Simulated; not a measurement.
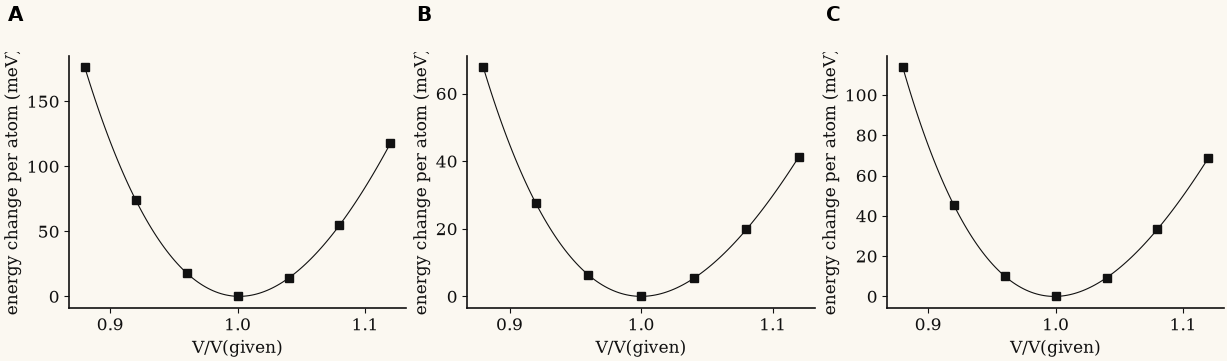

Each panel shows the energy change per atom against V/V(given) for one of these solids: Ag, Im-3m (No. 229), 16.8 Å³/atom; Ga, Cmce (No. 64), 19.1 Å³/atom; Nb, Im-3m (No. 229), 17.5 Å³/atom.

Method: plane-wave DFT, scalar-relativistic PAW made under PBE with cores redone for the functional, no dispersion; the given relaxed cell is scaled uniformly, energy at zero smearing counts from the unscaled cell, pressure at the given Fermi-Dirac smearing is positive in compression. Level: PBEsol, no spin polarisation.

### Match the panels to the solids.

A is Nb (energy change per atom from 0 meV to 176 meV, V0 17.52 Å³/atom, B0 181 GPa); B is Ga (energy change per atom from 0.00 meV to 67.81 meV, V0 19.07 Å³/atom, B0 60.8 GPa); C is Ag (energy change per atom from 0 meV to 114 meV, V0 16.77 Å³/atom, B0 116 GPa).

For Ga, limits of the calculation: bonds stretch with the cell, so the curve is stiffer than the relaxed crystal.

Cost: 21 timed runs behind this (PBEsol equation of state) took 0.75 to 5.5 s of wall time each (median 1.1 s), on 2 to 4 threads (processor not recorded). The program was a development build.
